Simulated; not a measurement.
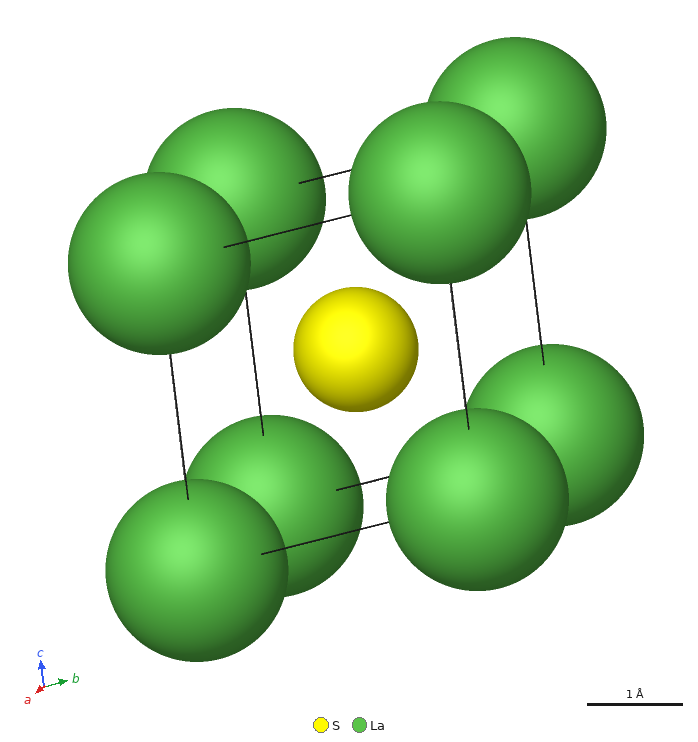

The figure gives a spheres-only picture of the atoms, viewed slightly off an axis. The simulation cell is outlined; an atom on or near a face, edge or corner is repeated at each equivalent position.

Theory: DFT, PAW plane waves, r2SCAN. Numerical settings: a basis cut at 500 eV, k-grid 8×8×8, cold smearing of 0.01 eV, no spin polarisation.

Q: How are the electrons shared out in a Bader analysis?

A: La +1.60 e; S -1.60 e.

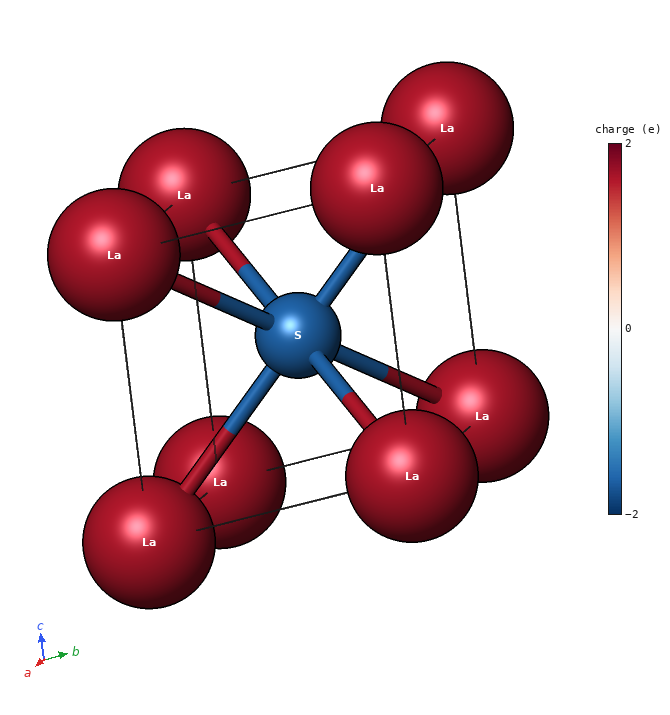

The atoms coloured by those charges.

The initial geometry was a generated cell, made by putting these elements into a known structure type (the compound may or may not exist in this form). The atoms were relaxed in a fixed cell with the program, DFT, PAW plane waves, r2SCAN.

Run time: the run behind this (2 atoms in its input) needed 9.2 s (wall time) on 2 threads of Intel Xeon Platinum 8488C (Sapphire Rapids), with a peak memory of 0.53 GiB. The host was shared, so the time is rough. The program was a development build.
